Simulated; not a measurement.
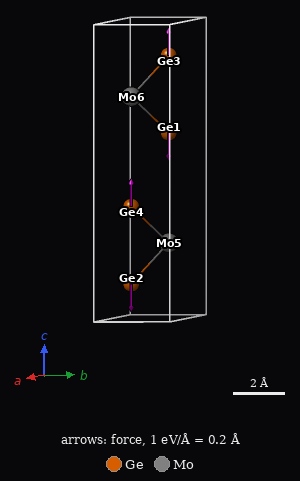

Starting geometry of solid Ge2Mo (a generated structure, set up in P6_3/mmc) (coarse preliminary run) with the computed forces as purple arrows. Style: ball-and-stick. Shown: the cell of the calculation, from a free direction.

These are results of DFT PBE, scalar-relativistic, plane waves, PAW, not measurements. (plane-wave cutoff 420 eV; k-point mesh 6 × 6 × 2; occupations gaussian; smearing width 0.1 eV; no spin polarisation; cell and atoms relaxed; force threshold 0.04 eV/Å; at most 70 steps)

Q: What follows when this structure is relaxed?

A: It isn't relaxed: the largest force vector, on Ge atoms, is 5.89 eV/Å. The atoms end up moving mostly along the starting forces (cosine between the two patterns 1.00). The energy falls by 5.169 eV per cell of the calculation in 15 accepted moves (17 points after the start). Largest force component: 5.9 eV/Å at the start, 0.0077 eV/Å at the end. Pressure: 53.41 GPa at the start and 0.26 GPa at the end. At 2 points the geometry stayed and the basis and grid were re-selected for the new cell (energy shift of 39.0 meV per cell of the calculation at most each time). The largest moves relative to the cell, 0.25 Å, are those of Ge1, Ge2, Ge3 and Ge4. Ge4 goes along +c. Mo stays in place. The volume changes by +17.5 %, with a = b 3.010 → 2.877 Å (−4.4 %), c 11.867 → 15.262 Å (+28.6 %). Near-neighbour distances that change, for instance: Ge1–Mo6 2.316 → 2.774 Å, Mo5–Mo5 3.010 → 2.877 Å. Bond angles that change, for instance: Mo5–Ge2–Mo5 81.1° → 62.5°. The space group stays P6_3/mmc (No. 194).

Time and hardware: the PBE cell relaxation behind this (6 atoms in its input) took 2.5 min (wall time) on one thread of Arm Neoverse N1, with a peak memory of 0.4 GiB. Command: `dft run input.yaml --threads 1 --pin off --max-ram 2048MiB --backend cpu --events-out ev --progress --plain --runs-dir out`. The host was shared, so the time is rough. The program was a development build.
